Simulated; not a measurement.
# Calculations on Th$_{2}$TeN$_{2}$

### Relaxation

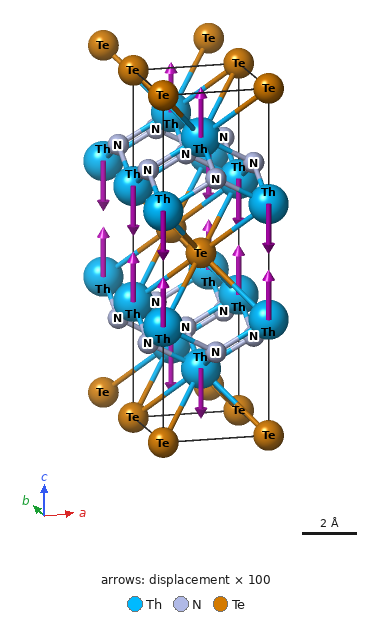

A relaxation of solid Th$_{2}$TeN$_{2}$ (built on the La2O2Te type) (coarse preliminary run). The starting structure is drawn; purple arrows show the displacements (the part carried along by the change of the cell is left out), 100 times their true length.

A ball-and-stick model of the conventional cell (2 times the calculation's cell), repeated 1 × 2 × 1 with one cell outlined, seen slightly off an axis. Lengths and directions refer to the drawn axes.

Case: volume 22.931 Å^3/atom.

Level of theory: DFT PBE, scalar-relativistic, plane waves, PAW.

Input
```yaml
crystal:
  lattice:
    - [-2.0633247793, 2.0633247793, 6.7327980955]
    - [2.0633247793, -2.0633247793, 6.7327980955]
    - [2.0633247793, 2.0633247793, -6.7327980955]
  atoms:
    - { symbol: Th, position: [0.3334163748, 0.3334163748, 0.0] }
    - { symbol: Th, position: [0.6665836252, 0.6665836252, 0.0] }
    - { symbol: "N", position: [0.75, 0.25, 0.5] }
    - { symbol: "N", position: [0.25, 0.75, 0.5] }
    - { symbol: Te, position: [0.0, 0.0, 0.0] }
basis:
  ecutwfc: 420
  ecutrho_ratio: 4
kpoints:
  mp_grid: { grid: [6, 6, 6] }
hamiltonian:
  xc: pbe
scf:
  occupations: { method: gaussian, width: 0.05 }
output:
  forces: true
  stress: true
  eigenvalues: true
relax:
  f_tol: 0.01
  max_steps: 40
  cell: { stress_tol: 0.1, fix: [volume] }
```

Command:
```bash
dft run input.yaml --threads 4 --pin off --max-ram 8192MiB --backend cpu --events-out ev --progress --plain --runs-dir out
```

> What did the optimiser do to the structure, and how much energy did it gain?

The largest moves relative to the cell, 0.020 Å, are those of Th1 and Th2. Th1 goes along +c. N and Te stay in place. The drawn cell changes at constant volume: a = b 4.127 → 4.137 Å (+0.2 %), c 13.466 → 13.399 Å (−0.5 %). Near-neighbour distances that change, for instance: Th1–Te5 3.681 → 3.668 Å, Th1–N3 2.349 → 2.360 Å. The space group stays I4/mmm (No. 139). Over 2 accepted moves (4 points after the start) the energy falls by 11.5 meV per cell of the calculation. Largest force component: 0.51 eV/Å at the start, 0.0017 eV/Å at the end. Pressure: −1.10 GPa at the start and −2.31 GPa at the end. The line search rejected the trial step at point 1 of the run, counted from 0. The SCF was repeated once at an unchanged geometry on a basis and grid sized afresh for the cell, which shifted the energy by 0.1 meV per cell of the calculation at most.

### Relaxation

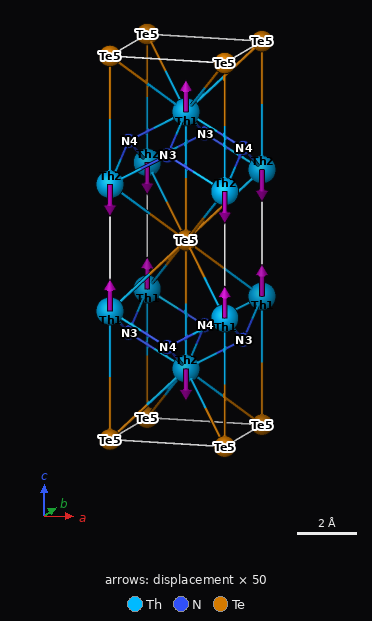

This is a relaxation of crystalline Th$_{2}$TeN$_{2}$ (built on the La2O2Te type) (coarse preliminary run). The starting structure is drawn; purple arrows show the displacements (the part carried along by the change of the cell is left out), magnified 50 times.

A ball-and-stick model of the conventional cell (2 times the calculation's cell), seen slightly off an axis. Lengths and directions refer to the drawn axes.

Case: volume 22.200 Å^3/atom.

Computed with an electronic-structure code, DFT PBE, scalar-relativistic, plane waves, PAW.

Input
```yaml
crystal:
  lattice:
    - [-2.0462484381, 2.0462484381, 6.6275240131]
    - [2.0462484381, -2.0462484381, 6.6275240131]
    - [2.0462484381, 2.0462484381, -6.6275240131]
  atoms:
    - { symbol: Th, position: [0.3348731218, 0.3348731218, 0.0] }
    - { symbol: Th, position: [0.6651268782, 0.6651268782, 0.0] }
    - { symbol: "N", position: [0.75, 0.25, 0.5] }
    - { symbol: "N", position: [0.25, 0.75, 0.5] }
    - { symbol: Te, position: [0.0, 0.0, 0.0] }
basis:
  ecutwfc: 420
  ecutrho_ratio: 4
kpoints:
  mp_grid: { grid: [6, 6, 6] }
hamiltonian:
  xc: pbe
scf:
  occupations: { method: gaussian, width: 0.05 }
output:
  forces: true
  stress: true
  eigenvalues: true
relax:
  f_tol: 0.04
  max_steps: 40
  cell: { stress_tol: 0.4, fix: [volume] }
```

Run as
```bash
dft run input.yaml --threads 4 --pin off --max-ram 8192MiB --backend cpu --events-out ev --progress --plain --runs-dir out
```

Q: Which element moves most?

A: Thorium: up to 0.023 Å, against 0.000 Å for nitrogen.

Q: What happened in the run?

A: The largest moves relative to the cell, 0.023 Å, are those of Th1 and Th2. Th1 goes along +c. N and Te stay in place. The drawn cell changes at constant volume: a = b 4.092 → 4.106 Å (+0.3 %), c 13.255 → 13.168 Å (−0.7 %). Some distances before and after: Th1–Te5 3.628 → 3.614 Å, Th1–N3 2.335 → 2.348 Å, Th1–Te5 (another image) 4.439 → 4.432 Å. The space group stays I4/mmm (No. 139). Over 2 accepted moves (4 points after the start) the energy falls by 16.6 meV per cell of the calculation. The largest force component goes from 0.63 to 0.0035 eV/Å. The pressure goes from 1.49 to −0.02 GPa. The line search rejected the trial step at point 1 of the run, counted from 0. At 1 point the geometry stayed and the basis and grid were re-selected for the new cell (energy shift of 0.1 meV per cell of the calculation at most each time). The run took 13 s on 4 threads of Arm Neoverse V2, with other jobs on the host, peak memory 0.49 GiB.

### A change

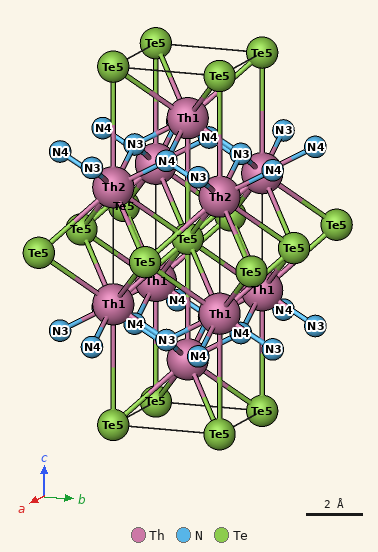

This is crystalline Th2TeN2 (built on the La2O2Te type). The picture is a ball-and-stick view of the conventional cell (2 times the calculation's cell), seen slightly off an axis. Lengths and directions refer to the drawn axes.

The calculation used DFT PBE, scalar-relativistic, plane waves, PAW. (plane-wave cutoff 420 eV; k-point mesh 8 × 8 × 8; occupations gaussian; smearing width 0.05 eV; no spin polarisation)

The variant: The cell is strained by +1.5 % along [0 3 1], −1.5 % along [0 3 −1], none along the third axis (volume −0.1 %), the atoms keeping their fractional coordinates. No relaxation follows.

The input:
```yaml
crystal:
  lattice:
    - [-2.0528493612, 2.1515883412, 6.613391405]
    - [2.0528493612, -1.9541103812, 6.5518059242]
    - [2.0528493612, 1.9541103812, -6.5518059242]
  atoms:
    - { symbol: Th, position: [0.3366100345, 0.3366100345, 0.0] }
    - { symbol: Th, position: [0.6633899655, 0.6633899655, 0.0] }
    - { symbol: "N", position: [0.75, 0.25, 0.5] }
    - { symbol: "N", position: [0.25, 0.75, 0.5] }
    - { symbol: Te, position: [0.0, 0.0, 0.0] }
basis:
  ecutwfc: 420
  ecutrho_ratio: 4
kpoints:
  mp_grid: { grid: [8, 8, 8] }
hamiltonian:
  xc: pbe
scf:
  occupations: { method: gaussian, width: 0.05 }
output:
  forces: true
  stress: true
  eigenvalues: true
```

Run as
```bash
dft run input.yaml --threads 4 --pin off --max-ram 8192MiB --backend cpu --events-out ev --progress --plain --runs-dir out
```

### What is the effect?

Among the bonded contacts that change: Te–Th 3.614 → 3.577 to 3.650 Å, N–Th 2.348 → 2.318 to 2.378 Å. The space group (tolerance 0.01 Å) goes from I4/mmm (No. 139) to C2/m (No. 12). The energy rises by 3.8 meV per atom. Pressure: 0.0 GPa before, 0.1 GPa after. The principal stresses (compression positive) are 2.0 GPa along [0 3 −1], 0.1 GPa along a, −1.7 GPa along [0 3 1]. The largest forces, 0.39 eV/Å, act on Th1 and Th2; on Th1 it points along −b.

The changed structure in the same view:

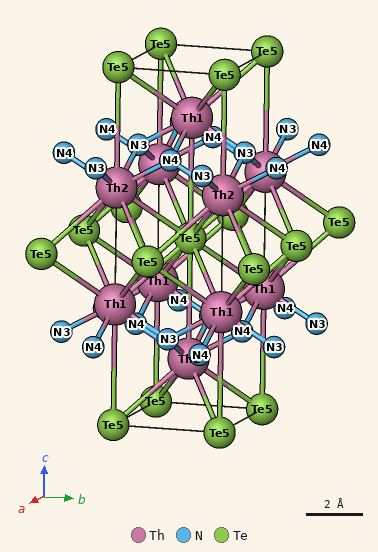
